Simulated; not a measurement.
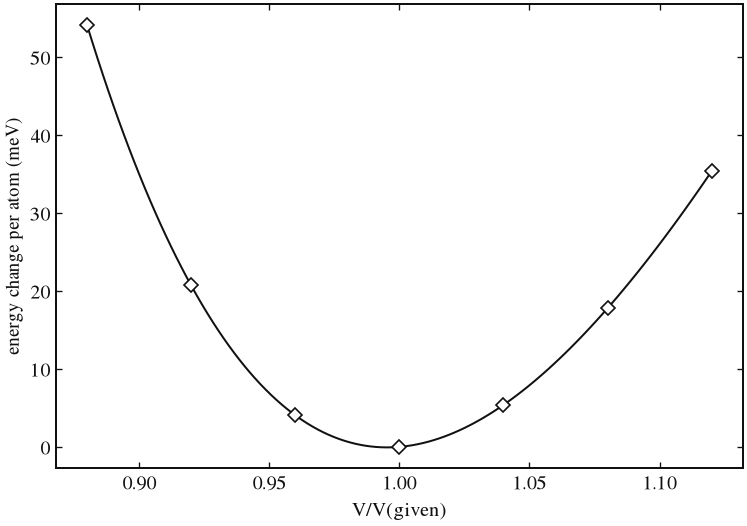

The plot gives the computed energy change per atom against V/V(given) for Cd, space group Fm-3m (No. 225).

The given structure:
```
CELL_PARAMETERS angstrom
0.00000 2.25368 2.25368
2.25368 0.00000 2.25368
2.25368 2.25368 0.00000
ATOMIC_POSITIONS crystal
Cd 0.00000 0.00000 0.00000
```

Method: plane-wave DFT, scalar-relativistic PAW made under PBE with cores redone for the functional, no dispersion; the given relaxed cell is scaled uniformly, energy at zero smearing counts from the unscaled cell, pressure at the given Fermi-Dirac smearing is positive in compression. Level: PBE, no spin polarisation.

```
       setting     value
   wave cutoff    420 eV
smearing width    0.1 eV
        k mesh  20×20×20
```

V(given) is 22.89 Å³/atom.

From this curve and the settings, what does the calculation give for the pressure at the same points?

The pressure falls from 7.61 GPa at V/V(given) 0.88 to −3.41 GPa at 1.12, and changes sign near 1.00.

| V/V(given) | pressure (GPa) |
| --- | --- |
| 0.88 | 7.61 |
| 0.92 | 4.29 |
| 0.96 | 1.77 |
| 1.00 | −0.14 |
| 1.04 | −1.57 |
| 1.08 | −2.63 |
| 1.12 | −3.41 |

Time and hardware: 7 timed runs behind this (PBE equation of state) needed 7.8 to 9.7 s of wall time each (median 8.5 s), on one thread (processor not recorded). The program was a development build.
